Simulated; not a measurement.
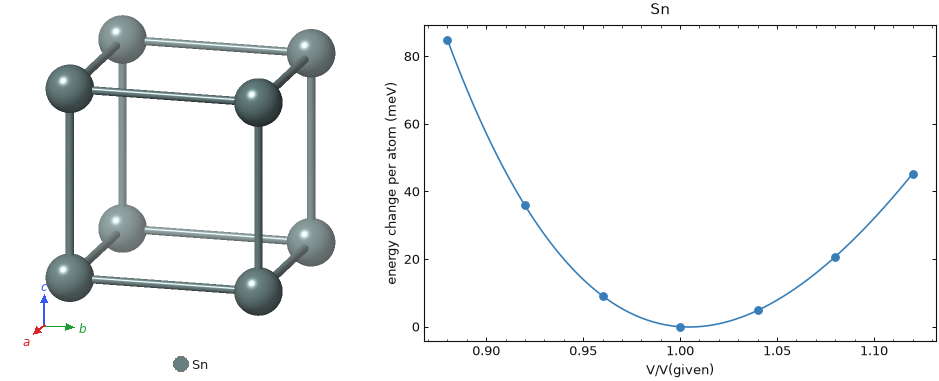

Plotted: energy change per atom against V/V(given) for Sn, space group Pm-3m (No. 221). The conventional cell is drawn beside the plot.

Starting cell:
```cif
data_structure
_symmetry_space_group_name_H-M 'P 1'
_symmetry_Int_Tables_number 1
_cell_length_a 3.0837
_cell_length_b 3.0837
_cell_length_c 3.0837
_cell_angle_alpha 90.000
_cell_angle_beta 90.000
_cell_angle_gamma 90.000
_cell_volume 29.32
loop_
_atom_site_label
_atom_site_type_symbol
_atom_site_fract_x
_atom_site_fract_y
_atom_site_fract_z
_atom_site_occupancy
Sn1 Sn 0.00000 0.00000 0.00000 1
```

How it was computed, with an electronic-structure code: plane-wave DFT, scalar-relativistic PAW made under PBE with cores redone for the functional, no dispersion; the given relaxed cell is scaled uniformly, energy at zero smearing counts from the unscaled cell, pressure at the given Fermi-Dirac smearing is positive in compression. Level: PBE, no spin polarisation.

wave cutoff 420 eV; smearing width 0.1 eV; k mesh 17×17×17.

V(given) is 29.32 Å³/atom.

From this curve and the settings, what does the calculation give for the pressure at the same points?

The pressure falls from 8.52 GPa at V/V(given) 0.88 to −3.81 GPa at 1.12, and changes sign near 1.01.

```csv
V/V(given),pressure (GPa)
0.88,8.52
0.92,5.10
0.96,2.40
1.00,0.27
1.04,-1.42
1.08,-2.76
1.12,-3.81
```

Cost: 7 timed runs behind this (PBE equation of state) took 3.7 to 6.1 s of wall time each (median 4.8 s), on one thread (processor not recorded). The program was a development build.
